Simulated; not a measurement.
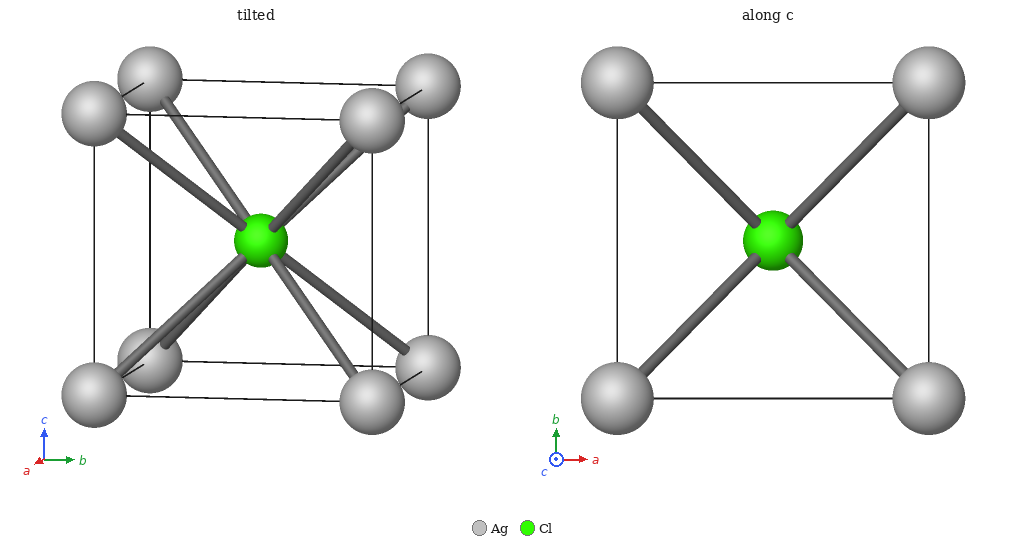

View slightly off an axis and along the c axis, drawn as a ball-and-stick model. The frame is the unit cell; atoms at its boundary are shown with their periodic copies.

AgCl, a = 3.350 Å, b = 3.396 Å, c = 3.396 Å, α = 90.00°, β = 90.00°, γ = 90.00°. Strictly the space group is P4/mmm (No. 123, within 0.01 Å). It is a distorted form of a primitive cubic structure, space group Pm-3m (No. 221) within 0.25 Å: caesium chloride (CsCl, B2) type. The structure was taken from a structure type filled with these elements by a generator (whether the compound takes this form wasn't checked). The cell was then strained or its atoms displaced on purpose. A calculation with the program used it as input.

This one geometry was computed with an electronic-structure code (DFT, plane waves, PAW) at three levels of theory: HSE06, r2SCAN and PBE. It was relaxed with r2SCAN and then strained.

**Which level gives the highest pressure at this volume, and what does that say about its equilibrium volume?**

Highest: HSE06 (2.0 GPa) and PBE (2.4 GPa), which points to the largest equilibrium volume. Lowest, with the smallest volume: r2SCAN (0.8 GPa). Levels within 0.5 GPa of each other can't be told apart.

**How does the band gap change with the level of theory?**

PBE: a gap of 0.57 eV, indirect; r2SCAN: a gap of 1.22 eV, indirect; HSE06: a gap of 1.99 eV, indirect.

**Collect the results in a table.**

| level | cutoff (eV) | k-mesh of the run's cell | gap (eV) | pressure (GPa) |
| --- | --- | --- | --- | --- |
| HSE06 | 420 | 6×6×6 | 1.99 | 2.0 |
| r2SCAN | 500 | 8×8×8 | 1.22 | 0.8 |
| PBE | 420 | 8×8×8 | 0.57 | 2.4 |

Gaps are taken on the k-mesh, the band path or extra points of each run.

Wall times with 2 atoms in the input: PBE single point, 0.85 s; r2SCAN single point, 2.2 s; HSE06 single point, 25 s. They ran on 4 threads (processor not recorded). Launch command: `dft run input.yaml --threads 4 --pin off --max-ram 3686MiB --backend cpu --events-out ev --progress --plain --runs-dir out`. Each time covers all that its run computed. The program was a development build.
